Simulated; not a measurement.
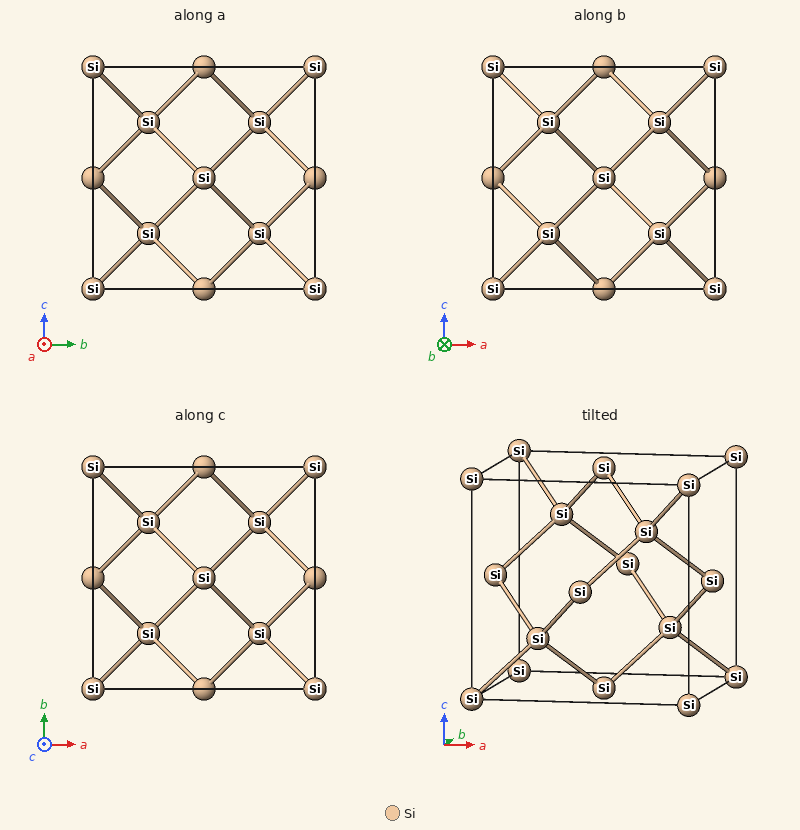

An orthographic ball-and-stick view of the structure, along the a axis, along the b axis, along the c axis and slightly off an axis. Thin lines show the conventional unit cell, with boundary atoms drawn in all their periodic places.

Lattice parameters: a = 5.469 Å, b = 5.469 Å, c = 5.469 Å, α = 90.00°, β = 90.00°, γ = 90.00°. Put a along x and b in the xy plane.

Q: Convert the drawing into a POSCAR file.

A:
```
Si
1.0
     5.469    0.000    0.000
     0.000    5.469    0.000
     0.000    0.000    5.469
Si
8
Direct
  0.0000 0.0000 0.0000
  0.2500 0.7500 0.7500
  0.0000 0.5000 0.5000
  0.2500 0.2500 0.2500
  0.5000 0.0000 0.5000
  0.7500 0.7500 0.2500
  0.5000 0.5000 0.0000
  0.7500 0.2500 0.7500
```

The model was built from a structure type filled with this element by a generator (whether the element takes this form wasn't checked). Earlier steps of the study, as a rule a relaxation of our own, may have changed the cell and positions, so they can lie some per cent off the listed ones. The program was used for an electronic-structure calculation on it.

Cost: the run behind this (2 atoms in its input) took 4.2 s of wall time on one thread of Arm Neoverse V2, with a peak memory of 0.27 GiB. Launch command: `dft run input.yaml --threads 1 --pin off --max-ram 2048MiB --backend cpu --events-out ev --progress --plain --runs-dir out`. The host was shared, and the program was a development build.
